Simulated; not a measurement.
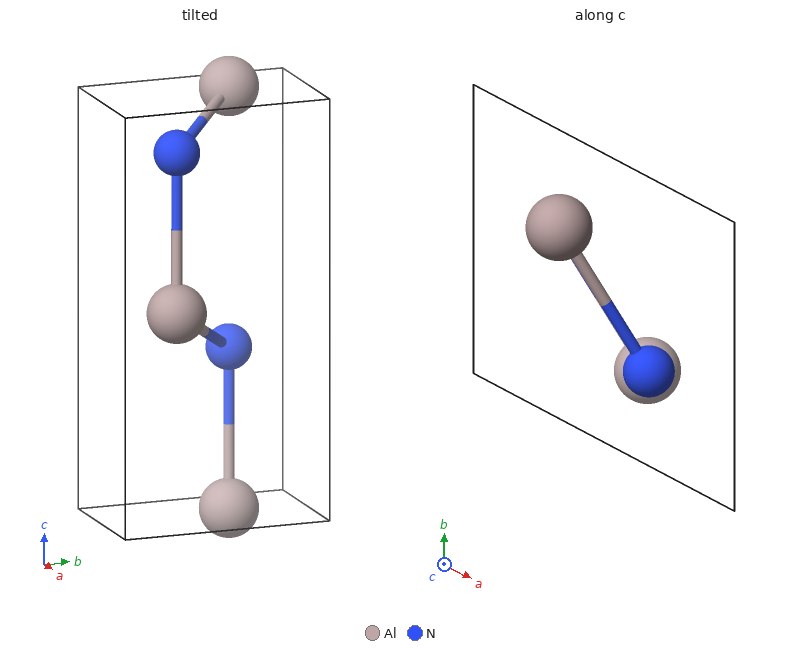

Drawn in the ball-and-stick manner and seen slightly off an axis and along the c axis. One unit cell is outlined, and atoms on its boundary appear in each equivalent place.

AlN, a = 3.108 Å, b = 3.040 Å, c = 4.979 Å, α = 90.00°, β = 90.00°, γ = 117.84°. Strictly the space group is P2_1 (No. 4, within 0.01 Å). It is a distorted form of a primitive hexagonal structure, space group P6_3mc (No. 186) within 0.25 Å: wurtzite. Its origin is a structure type filled with these elements by a generator (whether the compound takes this form wasn't checked). The cell was then strained or its atoms displaced on purpose. It went into a calculation with the program.

This one geometry was computed with an electronic-structure code (DFT, plane waves, PAW) at three levels of theory: HSE06, r2SCAN and PBE. It was relaxed with r2SCAN and then strained.

**Which level gives the highest pressure at this volume, and what does that say about its equilibrium volume?**

Highest: PBE (4.7 GPa), which points to the largest equilibrium volume. Lowest, with the smallest volume: HSE06 (-0.6 GPa). Levels within 0.5 GPa of each other can't be told apart.

**How does the band gap change with the level of theory?**

PBE: a gap of 4.21 eV, direct; r2SCAN: a gap of 4.86 eV, direct; HSE06: a gap of 5.58 eV, direct.

**Collect the results in a table.**

| level | cutoff (eV) | k-mesh of the run's cell | gap (eV) | pressure (GPa) |
| --- | --- | --- | --- | --- |
| HSE06 | 420 | 6×6×4 | 5.58 | -0.6 |
| r2SCAN | 500 | 12×12×6 | 4.86 | 0.0 |
| PBE | 420 | 12×12×6 | 4.21 | 4.7 |

Gaps are taken on the k-mesh, the band path or extra points of each run.

Wall-clock times with 4 atoms in the input: PBE single point, 9 s; r2SCAN single point, 22 s; HSE06 single point, 57 s. They ran on 2 threads of Intel Xeon Platinum 8259CL (Skylake/Cascade Lake). Launch command: `dft run input.yaml --threads 2 --pin off --max-ram 2211MiB --backend cpu --events-out ev --progress --plain --runs-dir out`. Each time covers all that its run computed. The hosts were shared, so the times are rough. The program was a development build.
